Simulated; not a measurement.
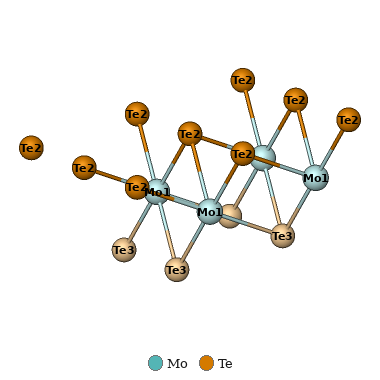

The system is C on a two-dimensional sheet of Te₂Mo of the 1T type (3 atoms of substrate and one adsorbate in a 1 × 1 cell); the picture shows it without the atoms that are moved over the map. C is moved over the surface cell; relaxed at each place: the height of the adsorbate's atoms; substrate rigid; the origin of the map has the adsorbate above Te2. Places are given modulo a cell vector. The map is drawn in real space over the plane of the surface. Grid: 6 × 6 points; 10 points were computed and 26 follow by symmetry. Energies: eV, counted from the lowest grid point. Energies and slopes of some neighbouring points disagree (a jump in structure or state, or too coarse a mesh). The magnetic moment jumps between some neighbouring points. With one adsorbate in each 1 × 1 cell, its nearest image is 3.4 Å away, so neighbouring adsorbates interact. All numbers below come from DFT PBE+D3(BJ), scalar-relativistic, plane waves, PAW. Settings: cutoff 420 eV, k-mesh 9×9×1, gaussian smearing 0.1 eV, spin-polarised.

Range: position of C4 along the first surface vector from 0.000 to 0.833; position of C4 along the second surface vector from 0.000 to 0.833.

**What landscape does the calculation give?**

The lowest grid point is at a threefold hollow over a second-layer Mo atom, (4/6, 2/6) of the cell vectors. The highest grid point, (2/6, 1/6) of the cell vectors [nearest 1 Te at 2.09 Å], lies 1.25 eV above the lowest. At the lowest point the adsorbate has 3 Te at 2.17 Å as nearest neighbours, at the highest 1 Te at 2.09 Å. Its relaxed height above the top atom is 0.87 Å at the lowest and 1.83 Å at the highest point.

```
second ↓, first →   0/6   1/6   2/6   3/6   4/6   5/6
              5/6  1.23  1.24  0.93  0.93  1.24  1.23
              4/6  1.18  0.93  0.42  0.93  1.18  1.25
              3/6  0.72  0.93  0.93  0.72  0.73  0.73
              2/6  1.18  1.24  1.18  0.73  0.00  0.73
              1/6  1.23  1.23  1.25  0.73  0.73  1.25
              0/6  1.19  1.23  1.18  0.72  1.18  1.23
```

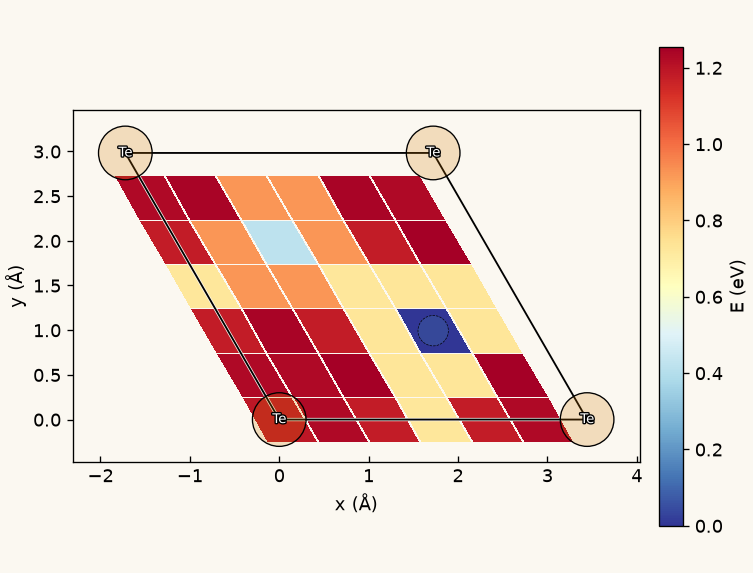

Drawn: one coloured cell a grid point, labelled circles for the atoms of the top layer and small ones for the second layer, the outline of one cell of the plane.

Time for the 10 points that were run: 6.8 min on 2 threads of Intel(R) Xeon(R) 6975P-C (Granite Rapids) (shared host).

PAW datasets: the set soft_1.
